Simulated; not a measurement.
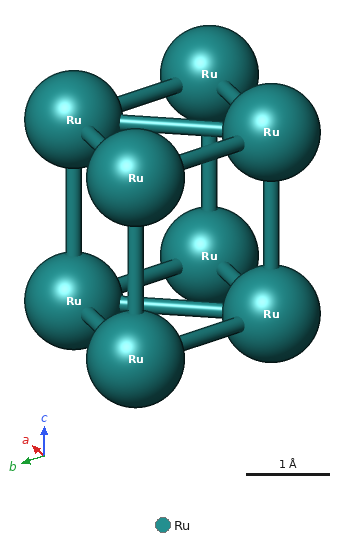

The input geometry (ball-and-stick view of the cell of the calculation, seen at an oblique angle). Near neighbours in the crystal (not all of them lie inside the picture): Ru has 8 Ru at 2.30 to 2.45 Å.

## Ru: geometry relaxation

Ru (1 atom in the cell), computed with DFT, PBE, PAW with the program's default frozen-core files, scalar-relativistic, no spin polarisation.

The structure was built on a prototype by a generator; it need not be a known phase. Its volume is 0.84 times that of the source entry. It belongs to a series of runs on one base structure; here: simple_hexagonal relaxed under pressure, PAW files.

Output
```
Engine: dft, x86_64-unknown-linux-gnu
Pseudopotentials: kind: paw
Pseudopotential: Ru, paw, valence charge 16, recommended cutoff 420 eV (normal), Ru.paw
Functional definition: PBE
  parameter kappa = 0.804
  parameter beta = 0.06672455060314922
  exchange = pbe_x(kappa = kappa, mu = beta*pi^2/3)
  correlation = pbe_c(beta = beta)
Crystal: 1 atoms, lattice volume = 11.917 Å³
Basis set: ecut = 420 eV, 229 PW (Γ), exchange–correlation on 36×36×32 points (8 copies of the dense FFT grid, shifted against one another)
Bands: 12, of which v1, the nominal top of the filled ones, is band 8 counted from 1 (7 counted from 0)
Symmetry: 24 space group operations
Space group: P6/mmm (ITA 191), of the structure as read, at distance tolerance 2.3e-5 Å
k-points: 333 of 5508
Non-local potential: Ru, projectors of the file, l = 0: 3, l = 1: 2, l = 2: 2, l = 3: 1
PAW form: soft (Blöchl's): semilocal exchange-correlation on the pseudo side does not see the compensation charge
PAW one-centre angular grid: Ru, 590 points (default); XC on 64 Gauss nodes
Initial density: superposition of atomic densities (neutral atoms: chi_scale 0, normalization atom), corrected by the library's trained network
Initial wavefunctions: pseudopotential atomic-orbital guess
Functional: x = pbe(κ = 0.804, μ = 0.2195149727645171), c = pbe(β = 0.06672455060314922)
SCF iter   1: F=—  HF=-5877.093679 eV  |F-HF|=—  |Δ(HF+E_count)|=         —  Δρ=1.96e-2  dr2=3.66e-2  ethr=1.77e-3  ⟨swp⟩=5.1  Hψ=22497  notcnv=0
preconditioner: auto → none  [metal: Δε(μ)=0.027 eV  Ē_g=12.954 eV  σ=0.080 eV  W_gap=0.08  n_scr=2 (ndim 8)  ℏωp=30.4 eV  f_vac=0.000  D(μ)=0.93/eV (n_scr^D=8)  sad-step TF]
SCF iter   2: F=—  HF=-5877.079868 eV  |F-HF|=—  |Δ(HF+E_count)|=   1.38e-2  Δρ=9.03e-3  dr2=8.31e-3  ethr=2.29e-4  ⟨swp⟩=1.8  Hψ=7143  notcnv=0  defer=1
SCF iter   3: F=—  HF=-5877.077307 eV  |F-HF|=—  |Δ(HF+E_count)|=   2.56e-3  Δρ=1.24e-3  dr2=6.03e-5  ethr=5.19e-5  ⟨swp⟩=2.3  Hψ=6356  notcnv=0  defer=1
SCF iter   4: F=—  HF=-5877.077394 eV  |F-HF|=—  |Δ(HF+E_count)|=   8.61e-5  Δρ=5.12e-4  dr2=2.38e-5  ethr=3.77e-7  ⟨swp⟩=2.0  Hψ=6657  notcnv=0  defer=1
iter 5 did not close the SCF: its close was put off for the readings that it lacked (scf_convergence_deferred on its scf_iter line)
SCF iter   5: F=-5877.077388 eV  HF=-5877.077388 eV  |F-HF|=4.30e-9  |Δ(HF+E_count)|=   5.22e-6  Δρ=4.49e-5  dr2=6.98e-8  ethr=1.49e-7  ⟨swp⟩=2.6  Hψ=6388  notcnv=0  defer=1
SCF iter   6: F=-5877.077388 eV  HF=-5877.077388 eV  |F-HF|=1.21e-9  |Δ(HF+E_count)|=  8.45e-10  Δρ=9.42e-6  dr2=2.36e-9  ethr=4.36e-10  ⟨swp⟩=5.8  Hψ=23387  notcnv=0
SCF 1 converged in 6 iterations: F = -5877.077388 eV  dr2 = 2.36e-9
  greatest PAW one-centre occupation: 0.999 electrons in one spin orbital (limit 2), on the Ru atom at site 0 (counted from 0), in its partial waves of l = 0
relax step   1: F+E_penalty+E_count = -5877.07738829 eV  Δ(F+E_penalty+E_count) = +0.000e0 eV  max|allowed force component| = 0.000e0 eV/Å  Δτ_max = 0.0000 Å  P = +98.694 GPa  Ω = 11.917 Å³  (6 SCF iters, dr2 threshold 1.00e-7 eV, accepted)
Crystal: 1 atoms, lattice volume = 12.127 Å³
Initial density: handed on by an earlier stage of this run
Initial wavefunctions: those handed on with the density
iter 1 solved again at ethr=6.75e-7 eV; its pass at ethr=3.10e-3 eV (dr2=1.08e-4 eV) is discarded
SCF iter   1: F=—  HF=-5877.202136 eV  |F-HF|=—  |Δ(HF+E_count)|=         —  Δρ=1.40e-3  dr2=1.12e-4  ethr=6.75e-7  ⟨swp⟩=2.0  Hψ=30145  notcnv=0
preconditioner: auto → none  [metal: Δε(μ)=0.008 eV  Ē_g=12.774 eV  σ=0.080 eV  W_gap=0.02  n_scr=2 (ndim 8)  ℏωp=30.2 eV  f_vac=0.000  D(μ)=1.00/eV (n_scr^D=8)]
SCF iter   2: F=—  HF=-5877.202127 eV  |F-HF|=—  |Δ(HF+E_count)|=   8.86e-6  Δρ=5.98e-4  dr2=1.36e-5  ethr=6.75e-7  ⟨swp⟩=2.0  Hψ=5787  notcnv=0
SCF iter   3: F=—  HF=-5877.202137 eV  |F-HF|=—  |Δ(HF+E_count)|=   9.33e-6  Δρ=1.33e-4  dr2=1.06e-6  ethr=8.51e-8  ⟨swp⟩=2.3  Hψ=6360  notcnv=0
SCF iter   4: F=-5877.202137 eV  HF=-5877.202137 eV  |F-HF|=1.76e-8  |Δ(HF+E_count)|=   1.42e-7  Δρ=2.30e-5  dr2=1.40e-8  ethr=6.25e-10  ⟨swp⟩=6.0  Hψ=23623  notcnv=0
SCF 2 converged in 4 iterations: F = -5877.202137 eV  dr2 = 1.40e-8
relax step   2: F+E_penalty+E_count = -5877.20213689 eV  Δ(F+E_penalty+E_count) = -1.247e-1 eV  max|allowed force component| = 0.000e0 eV/Å  Δτ_max = 0.0000 Å  P = +87.701 GPa  Ω = 12.127 Å³  energy of the carried Pulay correction = -1.716e-4 eV  (4 SCF iters, dr2 threshold 1.00e-7 eV, accepted)
Crystal: 1 atoms, lattice volume = 12.038 Å³
iter 1 solved again at ethr=7.33e-8 eV; its pass at ethr=3.10e-3 eV (dr2=1.17e-5 eV) is discarded
SCF iter   1: F=—  HF=-5877.152446 eV  |F-HF|=—  |Δ(HF+E_count)|=         —  Δρ=3.64e-4  dr2=7.64e-6  ethr=7.33e-8  ⟨swp⟩=2.1  Hψ=27405  notcnv=0
preconditioner: auto → none  [metal: Δε(μ)=0.005 eV  Ē_g=12.857 eV  σ=0.080 eV  W_gap=0.02  n_scr=2 (ndim 8)  ℏωp=30.3 eV  f_vac=0.000  D(μ)=0.99/eV (n_scr^D=8)]
SCF iter   2: F=—  HF=-5877.152453 eV  |F-HF|=—  |Δ(HF+E_count)|=   7.10e-6  Δρ=1.17e-4  dr2=5.30e-7  ethr=4.77e-8  ⟨swp⟩=2.6  Hψ=6319  notcnv=0
SCF iter   3: F=—  HF=-5877.152454 eV  |F-HF|=—  |Δ(HF+E_count)|=   9.25e-7  Δρ=4.88e-5  dr2=1.01e-7  ethr=6.25e-10  ⟨swp⟩=8.8  Hψ=27026  notcnv=0
SCF iter   4: F=-5877.152454 eV  HF=-5877.152454 eV  |F-HF|=4.10e-10  |Δ(HF+E_count)|=   1.24e-7  Δρ=4.02e-6  dr2=4.17e-10  ethr=6.25e-10  ⟨swp⟩=7.0  Hψ=20209  notcnv=0
SCF 3 converged in 4 iterations: F = -5877.152454 eV  dr2 = 4.17e-10
relax step   3: F+E_penalty+E_count = -5877.15245389 eV  Δ(F+E_penalty+E_count) = +4.968e-2 eV  max|allowed force component| = 0.000e0 eV/Å  Δτ_max = 0.0000 Å  P = +92.205 GPa  Ω = 12.038 Å³  energy of the carried Pulay correction = -1.028e-4 eV  (4 SCF iters, dr2 threshold 1.00e-7 eV, accepted)
Crystal: 1 atoms, lattice volume = 12.022 Å³
iter 1 solved again at ethr=2.23e-8 eV; its pass at ethr=3.10e-3 eV (dr2=3.57e-6 eV) is discarded
SCF iter   1: F=—  HF=-5877.143062 eV  |F-HF|=—  |Δ(HF+E_count)|=         —  Δρ=2.30e-4  dr2=2.26e-6  ethr=2.23e-8  ⟨swp⟩=3.2  Hψ=27680  notcnv=0
preconditioner: auto → none  [metal: Δε(μ)=0.008 eV  Ē_g=12.869 eV  σ=0.080 eV  W_gap=0.03  n_scr=2 (ndim 8)  ℏωp=30.3 eV  f_vac=0.000  D(μ)=0.99/eV (n_scr^D=8)]
SCF iter   2: F=—  HF=-5877.143067 eV  |F-HF|=—  |Δ(HF+E_count)|=   5.59e-6  Δρ=9.75e-5  dr2=3.11e-7  ethr=1.41e-8  ⟨swp⟩=2.1  Hψ=5945  notcnv=0
SCF iter   3: F=-5877.143067 eV  HF=-5877.143067 eV  |F-HF|=1.39e-8  |Δ(HF+E_count)|=   4.98e-9  Δρ=2.10e-5  dr2=3.05e-8  ethr=6.25e-10  ⟨swp⟩=8.3  Hψ=25759  notcnv=0
SCF 4 converged in 3 iterations: F = -5877.143067 eV  dr2 = 3.05e-8
relax step   4: F+E_penalty+E_count = -5877.14306721 eV  Δ(F+E_penalty+E_count) = +9.387e-3 eV  max|allowed force component| = 0.000e0 eV/Å  Δτ_max = 0.0000 Å  P = +93.066 GPa  Ω = 12.022 Å³  energy of the carried Pulay correction = -9.160e-5 eV  (3 SCF iters, dr2 threshold 1.00e-7 eV, accepted)
Crystal: 1 atoms, lattice volume = 12.023 Å³
iter 1 solved again at ethr=1.08e-10 eV; its pass at ethr=3.10e-3 eV (dr2=1.73e-8 eV) is discarded
SCF iter   1: F=—  HF=-5877.143773 eV  |F-HF|=—  |Δ(HF+E_count)|=         —  Δρ=1.29e-5  dr2=1.42e-8  ethr=1.08e-10  ⟨swp⟩=2.3  Hψ=26837  notcnv=0
preconditioner: auto → none  [metal: Δε(μ)=0.008 eV  Ē_g=12.868 eV  σ=0.080 eV  W_gap=0.02  n_scr=2 (ndim 8)  ℏωp=30.3 eV  f_vac=0.000  D(μ)=0.99/eV (n_scr^D=8)]
SCF iter   2: F=-5877.143779 eV  HF=-5877.143779 eV  |F-HF|=3.42e-10  |Δ(HF+E_count)|=   5.99e-6  Δρ=3.67e-6  dr2=4.41e-10  ethr=8.88e-11  ⟨swp⟩=8.2  Hψ=23100  notcnv=0
SCF 5 converged in 2 iterations: F = -5877.143779 eV  dr2 = 4.41e-10
relax step   5: F+E_penalty+E_count = -5877.14377850 eV  Δ(F+E_penalty+E_count) = -7.113e-4 eV  max|allowed force component| = 0.000e0 eV/Å  Δτ_max = 0.0000 Å  P = +93.003 GPa  Ω = 12.023 Å³  energy of the carried Pulay correction = -9.248e-5 eV  (2 SCF iters, dr2 threshold 3.14e-8 eV, accepted)
Initial wavefunctions: pseudopotential atomic-orbital guess (no wavefunctions were taken with the density)
iter 1 solved again at ethr=2.64e-8 eV; its pass at ethr=3.10e-3 eV (dr2=4.22e-6 eV) is discarded
SCF iter   1: F=—  HF=-5877.143855 eV  |F-HF|=—  |Δ(HF+E_count)|=         —  Δρ=5.49e-5  dr2=6.04e-8  ethr=2.64e-8  ⟨swp⟩=3.0  Hψ=34477  notcnv=0
SCF iter   2: F=—  HF=-5877.143862 eV  |F-HF|=—  |Δ(HF+E_count)|=   6.61e-6  Δρ=2.36e-5  dr2=9.09e-9  ethr=3.78e-10  ⟨swp⟩=2.2  Hψ=6326  notcnv=0
SCF iter   3: F=—  HF=-5877.143862 eV  |F-HF|=—  |Δ(HF+E_count)|=   1.55e-8  Δρ=5.26e-6  dr2=5.49e-10  ethr=5.68e-11  ⟨swp⟩=2.2  Hψ=5814  notcnv=0
SCF iter   4: F=—  HF=-5877.143862 eV  |F-HF|=—  |Δ(HF+E_count)|=   1.04e-9  Δρ=1.03e-6  dr2=2.75e-11  ethr=3.43e-12  ⟨swp⟩=2.3  Hψ=6470  notcnv=0
SCF iter   5: F=-5877.143862 eV  HF=-5877.143862 eV  |F-HF|=9.09e-13  |Δ(HF+E_count)|=  4.18e-11  Δρ=2.73e-7  dr2=1.89e-12  ethr=1.00e-12  ⟨swp⟩=5.0  Hψ=14936  notcnv=0
SCF 6 converged in 5 iterations: F = -5877.143862 eV  dr2 = 1.89e-12
relax step   6: F+E_penalty+E_count = -5877.14386158 eV  Δ(F+E_penalty+E_count) = -8.307e-5 eV  max|allowed force component| = 0.000e0 eV/Å  Δτ_max = 0.0000 Å  P = +92.989 GPa  Ω = 12.023 Å³  stress off target by 1.65e-2 GPa  SCF on the basis re-selected at this cell (its energy is not comparable with the rows above)  (5 SCF iters)
```

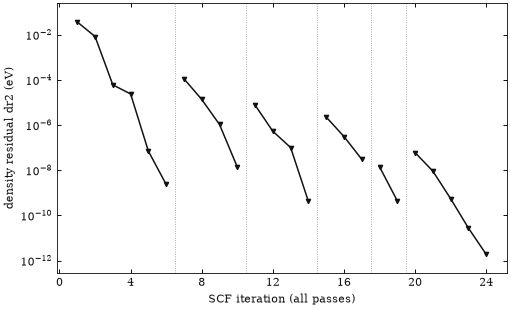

Convergence of the self-consistent field: density residual dr2 against the SCF iteration. The dotted lines part the SCF passes of the relaxation: geometry steps, rejected trials and re-solves on a re-selected basis. The 6 passes take 2 to 6 iterations each, 24 in all.

```
basis re-selected at this cell: Δ(F+E_penalty+E_count) = -8.307e-5 eV, ΔP = -0.014 GPa vs the last step (what re-selecting the basis moved, of the pressure what is left beyond the Pulay correction that the steps carried, after the strain that the cell walked since its last selection, with what the two solves' SCF thresholds leave and, on support functions, any second-order correction that the steps lacked; it is no measure of the basis error at this ecutwfc). This SCF's stress stands 1.65e-2 GPa from its target on what of the cell is left free (relax.cell.stress_tol is 4.60e-2 GPa) and its largest allowed force component is 0.00e0 eV/Å (relax.f_tol is 5.00e-3 eV/Å): within both
SCF converged after 5 iterations
Free energy (F): -5877.143862 eV
Harris-Foulkes:  -5877.143862 eV  (|F-HF|=9.09e-13)
Internal energy: -5877.122622 eV  (E = F + TS)
E sigma→0 (E₀):  -5877.133242 eV
Entropy (-TS):   -0.021240 eV (-21.240 meV/atom)
Fermi energy:    27.401417 eV
--- Per-component energies (eV) ---
  E_band       = 1.991003
  E_kinetic    = 525.732284
  E_local      = -1181.316627  (includes V_loc(G=0)·N_el)
  E_nonlocal   = 347.128786
  E_hartree    = 389.064244
  E_xc         = -193.374989
  E_vxc        = -243.060328  (∫ρ·V_xc dr)
  E_paw        = -3462.763301  (= ΣΔE_a)
  E_vpaw       = -224.621472  (= ΣTr[D̂ρ^β])
  E_aug_tail   = -0.000146  (compensation charges beyond the density's cutoff)
  E_ewald      = -2301.592873
  E_smearing   = -0.021240  (= −TS)
  E_closure    = 0.000000  (closes the sum)
  Σ components = -5877.143862   (vs F -5877.143862, Δ=0.00e0)
--- Forces (eV/Å), atoms counted from 1 ---
  atom   1  Ru     0.00000000     0.00000000     0.00000000
  max |Σ_I F_I| component: 1.64e-32 eV/Å
--- Stress (GPa, compression-positive) ---
       92.983538       0.000000       0.000000
        0.000000      92.983538       0.000000
        0.000000       0.000000      92.999890
  P = ⅓ Tr σ = 92.9890 GPa (929.890 kbar)
--- Band table (eV; the first three rows and the last of 333) ---
  k-point 0: bands = ["-46.0968", "-15.0388", "-15.0388", "-14.8983", "18.7203", "20.0818", "24.1631", "24.1631", "30.0276", "30.0276", "42.0600", "46.1417"]
  k-point 1: bands = ["-46.0847", "-15.0313", "-15.0313", "-14.9861", "18.8408", "20.2696", "24.1927", "24.1927", "29.8547", "29.8547", "42.1421", "45.4590"]
  k-point 2: bands = ["-46.0496", "-15.2341", "-15.0098", "-15.0098", "19.1489", "20.8573", "24.2785", "24.2785", "29.3822", "29.3822", "42.3871", "43.9026"]
  k-point 332: bands = ["-45.3695", "-16.8522", "-16.0270", "-16.0270", "20.8893", "20.8893", "25.4549", "25.4549", "31.3787", "40.3988", "43.8301", "43.8301"]
--- Relaxed structure (5 steps of the walk, 5 accepted, 1 SCFs on fresh bases) ---
  F+E_penalty+E_count = -5877.14386158 eV   max|allowed force component| = 0.000e0 eV/Å   (the final SCF, on the basis selected at the relaxed cell)
  cell:  # Å, volume = 12.0232 Å³
    - [2.463578357171287, 0.0, 0.0]
    - [-1.2317891785856434, 2.1335214415238672, 0.0]
    - [0.0, 0.0, 2.287482336020031]
  atoms:
    - { symbol: Ru, position: [0.0, 0.0, 0.0] }
```

File rho_z.tsv
```
# z_ang	rho[e/angstrom^3]
# format = dft-planar-average/11
# lattice	2.463578357	0.000000000	0.000000000
# lattice	-1.231789179	2.133521442	0.000000000
# lattice	0.000000000	0.000000000	2.287482336
# sites	1
# site	44	0.000000000	0.000000000	0.000000000
0.000000	2.684770e0
0.142968	2.554207e0
0.285935	2.187025e0
0.428903	1.665967e0
0.571871	1.132844e0
0.714838	7.212020e-1
0.857806	4.839112e-1
1.000774	3.816531e-1
1.143741	3.537267e-1
1.286709	3.816531e-1
1.429676	4.839112e-1
1.572644	7.212020e-1
1.715612	1.132844e0
1.858579	1.665967e0
2.001547	2.187025e0
2.144515	2.554207e0
```

File v_z.tsv
```
# z_ang	v_es[eV]	v_tot[eV]
# format = dft-planar-average/11
# xc	pbe
# density_cutoff_ev	1680
# datasets	Ru=:simpson_from_first_knot:soft
# lattice	2.463578357	0.000000000	0.000000000
# lattice	-1.231789179	2.133521442	0.000000000
# lattice	0.000000000	0.000000000	2.287482336
# sites	1
# site	44	0.000000000	0.000000000	0.000000000
0.000000	-7.800621e0	-2.581196e1
0.142968	-6.308369e0	-2.409952e1
0.285935	-2.108094e0	-1.920322e1
0.428903	4.054681e0	-1.192210e1
0.571871	1.106714e1	-3.477022e0
0.714838	1.755569e1	4.469661e0
0.857806	2.223364e1	1.032585e1
1.000774	2.462738e1	1.328780e1
1.143741	2.529071e1	1.400912e1
1.286709	2.462738e1	1.328780e1
1.429676	2.223364e1	1.032585e1
1.572644	1.755569e1	4.469661e0
1.715612	1.106714e1	-3.477022e0
1.858579	4.054681e0	-1.192210e1
2.001547	-2.108094e0	-1.920322e1
2.144515	-6.308369e0	-2.409952e1
```

Trajectory as extended XYZ (Å, eV, eV/Å), 6 frames, from step=1 to step=6
```
1
Lattice="2.4463 0.0000 0.0000 -1.2231 2.1185 0.0000 0.0000 0.0000 2.2995" Properties=species:S:1:pos:R:3:forces:R:3 step=1 energy=-5877.07739 pressure_GPa=98.69
Ru    0.0000    0.0000    0.0000    0.0000   0.0000   0.0000
1
Lattice="2.4695 0.0000 0.0000 -1.2347 2.1386 0.0000 0.0000 0.0000 2.2962" Properties=species:S:1:pos:R:3:forces:R:3 step=2 energy=-5877.20214 pressure_GPa=87.70
Ru    0.0000    0.0000    0.0000    0.0000   0.0000   0.0000
1
Lattice="2.4631 0.0000 0.0000 -1.2315 2.1331 0.0000 0.0000 0.0000 2.2913" Properties=species:S:1:pos:R:3:forces:R:3 step=3 energy=-5877.15245 pressure_GPa=92.20
Ru    0.0000    0.0000    0.0000    0.0000   0.0000   0.0000
1
Lattice="2.4636 0.0000 0.0000 -1.2318 2.1335 0.0000 0.0000 0.0000 2.2873" Properties=species:S:1:pos:R:3:forces:R:3 step=4 energy=-5877.14307 pressure_GPa=93.07
Ru    0.0000    0.0000    0.0000    0.0000   0.0000   0.0000
1
Lattice="2.4636 0.0000 0.0000 -1.2318 2.1335 0.0000 0.0000 0.0000 2.2875" Properties=species:S:1:pos:R:3:forces:R:3 step=5 energy=-5877.14378 pressure_GPa=93.00
Ru    0.0000    0.0000    0.0000    0.0000   0.0000   0.0000
1
Lattice="2.4636 0.0000 0.0000 -1.2318 2.1335 0.0000 0.0000 0.0000 2.2875" Properties=species:S:1:pos:R:3:forces:R:3 step=6 energy=-5877.14386 pressure_GPa=92.99
Ru    0.0000    0.0000    0.0000    0.0000   0.0000   0.0000
```

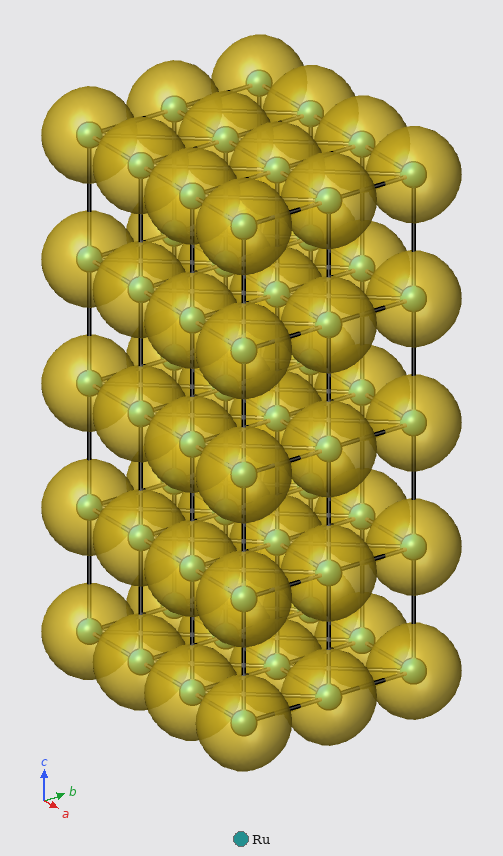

Isosurface of the valence pseudo-density at 1.5 e/Å³ (yellow), seen slightly off an axis. Sticks mark near contacts. The outline is the cell set on symmetry axes. At this value the density breaks into separate islands; it holds about 70 % of the electrons treated as valence (semicore included). It is pinched off along the Ru–Ru (2.29 Å) and Ru–Ru (2.46 Å) contacts. On the grid the lowest density along these lines, outside the cores, is 0.78 e/Å³ (Ru–Ru, 2.29 Å) and 0.58 e/Å³ (Ru–Ru, 2.46 Å). The fields are those of the smooth PAW valence density.

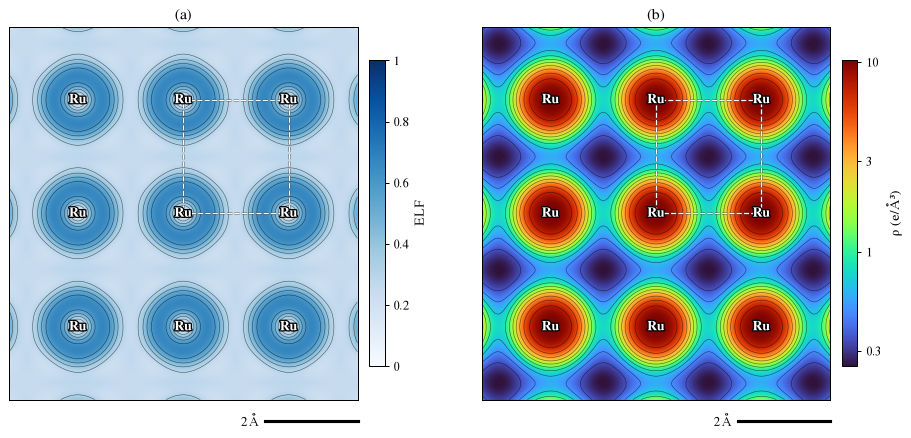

(a) electron localisation function; (b) valence electron density on the (11̄0) plane of the conventional cell. Atoms in the plane: Ru. Ru–Ru (2.29 Å): the density is about 0.78 e/Å³ at the midpoint; the ELF is about 0.25 at the midpoint; no shared electron pair. Ru–Ru (2.46 Å): ρ at the midpoint is about 0.58 e/Å³; the ELF is about 0.30 at the midpoint; no shared electron pair. Away from the nuclei the density in this plane falls to 0.25 e/Å³ at its lowest. The strong features right at Ru lie inside the PAW spheres (semicore, d or f shells) and say nothing about bonding.

The run was set up as follows.

Input
```yaml
crystal:
  lattice:
    - [2.4462897466, 0.0, 0.0]
    - [-1.2231448733, 2.1185490656, 0.0]
    - [0.0, 0.0, 2.2995123618]
  atoms:
    - { symbol: Ru, position: [0.0, 0.0, 0.0] }
kpoints:
  mp_grid: { grid: [18, 18, 17] }
scf:
  occupations: { method: fermi_dirac, width: 0.08 }
hamiltonian:
  xc: pbe
  pseudopotentials: { kind: paw }
output:
  forces: true
  stress: true
  eigenvalues: true
  write_density: true
  write_potential: true
  elf: true
  volumetric_format: npy
relax:
  f_tol: 0.005
  max_steps: 40
  cell: { p_target: 93.0, stress_tol: 0.046 }
```

Command:
```bash
dft run input.yaml --threads 1 --pin off --max-ram 3584MiB --backend cpu --events-out ev --progress --plain --runs-dir out
```

Results in brief

| quantity | value |
| --- | --- |
| outcome | converged |
| space group (tolerance 0.01 Å) | P6/mmm (191) |
| electrons treated | 16 |
| free energy | −5877.1439 eV |
| Fermi energy | 27.401 eV |
| pressure | 92.99 GPa |
| final volume | 12.02 Å³ |
| largest force (length of the vector) at the end | under 0.001 eV/Å |
| final cell | a = 2.464 Å, b = 2.464 Å, c = 2.287 Å, α = 90.00°, β = 90.00°, γ = 120.00° |
| hardware | 1 thread of Intel Xeon (Granite Rapids), 64 GiB of memory available, shared host |
| wall time | 9.4 s |
| peak memory | 0.38 GiB |

Remarks

The cell was relaxed to the target pressure of the input; what is minimised is then the enthalpy E + pV.
